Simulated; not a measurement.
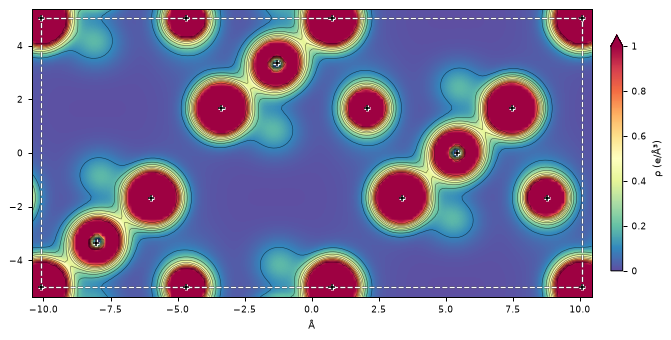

The valence pseudo-density on a plane through atoms (crosses mark nuclei in the plane).

All numbers below come from DFT, r2SCAN+rVV10, plane waves, PAW.

Candidates:
A. CsGeI₃, a = 8.32 Å, b = 8.32 Å, c = 11.76 Å, α = 90.00°, β = 90.00°, γ = 90.00°. Space group I4/mcm; a structure from a database of computed crystals, not necessarily the ambient phase; started from the SrTiO3-140 prototype, which need not be the ambient phase.
B. Al₃GaN₄, a = 4.08 Å, b = 4.08 Å, c = 4.08 Å, α = 90.00°, β = 90.00°, γ = 90.00°. Space group Pm-3m; a structure from a database of computed crystals, not necessarily the ambient phase; started from the Mg3NiO4-221 prototype, which need not be the ambient phase.
C. La₂NCl₃, a = 5.79 Å, b = 5.79 Å, c = 20.17 Å, α = 90.00°, β = 90.00°, γ = 120.00°. Space group R-3m; a structure from a database of computed crystals, not necessarily the ambient phase; started from the Mg2SiNi3-166 prototype, which need not be the ambient phase.

**Which system is this?**

Candidate C: La₂NCl₃ on the (110) plane of the conventional cell, which holds La, N and Cl. La–Cl (2.65 Å): ρ is about 0.4 e/Å³ halfway. La–N (3.59 Å): ρ is about 0.06 e/Å³ halfway.

Wall time of the runs: r2SCAN+rVV10 relaxation (8 atoms), 19 s on 4 threads; r2SCAN+rVV10 single point (2 runs, 6 to 10 atoms), 44 s to 1.8 min each on 2 to 4 threads. They ran on Arm Neoverse N1 or Arm Neoverse V2. Each time covers all that its run computed. The hosts were shared with other jobs. The program was a development build.
